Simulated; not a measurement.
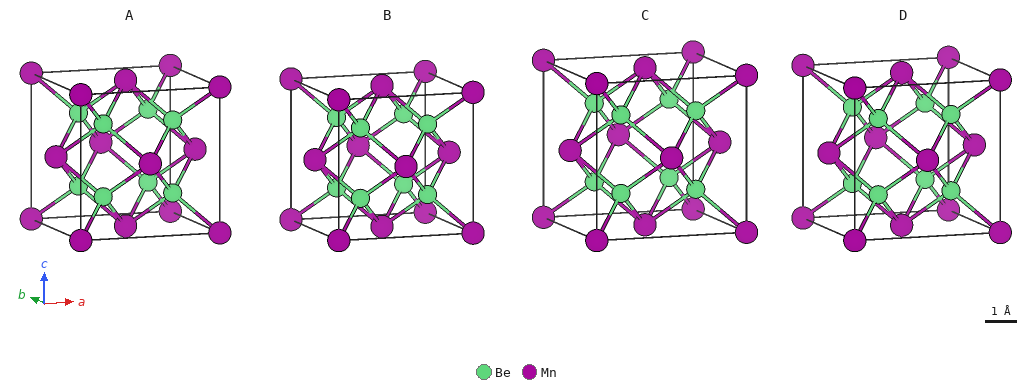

4 geometries from one relaxation of a crystal of MnBe$_{2}$ (a generated structure, set up in Fm-3m) (coarse preliminary run), in shuffled order. A ball-and-stick model of the conventional cell (4 times the calculation's cell), seen slightly off an axis. Lengths and directions refer to the drawn axes.

Level of theory: DFT PBE, scalar-relativistic, plane waves, PAW. Set-up: plane-wave cutoff 420 eV; k-point mesh 6 × 6 × 6; occupations gaussian; smearing width 0.1 eV; collinear spin; cell and atoms relaxed; force threshold 0.04 eV/Å; at most 70 steps.

**Order the frames from highest to lowest energy.**

B, A, D, C. They are steps 0, 1, 2, 7, at +397 meV per atom, +168 meV per atom, +27.3 meV per atom relative to the last. The atoms keep their places relative to the cell (all moves are under 0.005 Å). The drawn cell changes as follows: a = b = c 4.677 → 5.215 Å (+11.5 %); the volume changes by +38.6 %. Among the contacts that change: Be–Mn 2.025 → 2.258 Å. The space group stays Fm-3m (No. 225). The energy falls by 397 meV per atom in 5 accepted moves (7 points after the start). All forces vanish by symmetry, so only the cell relaxes. The pressure goes from 51.66 to 0.12 GPa. The SCF was repeated twice at an unchanged geometry on a basis and grid sized afresh for the cell, which shifted the energy by 7.4 meV per atom at most.

Timing: the PBE cell relaxation behind this (3 atoms in its input) took 10 s of wall time on one thread of Arm Neoverse V2, with a peak memory of 0.28 GiB. Command: `dft run input.yaml --threads 1 --pin off --max-ram 2048MiB --backend cpu --events-out ev --progress --plain --runs-dir out`. The host was shared, so the time is rough. The program was a development build.
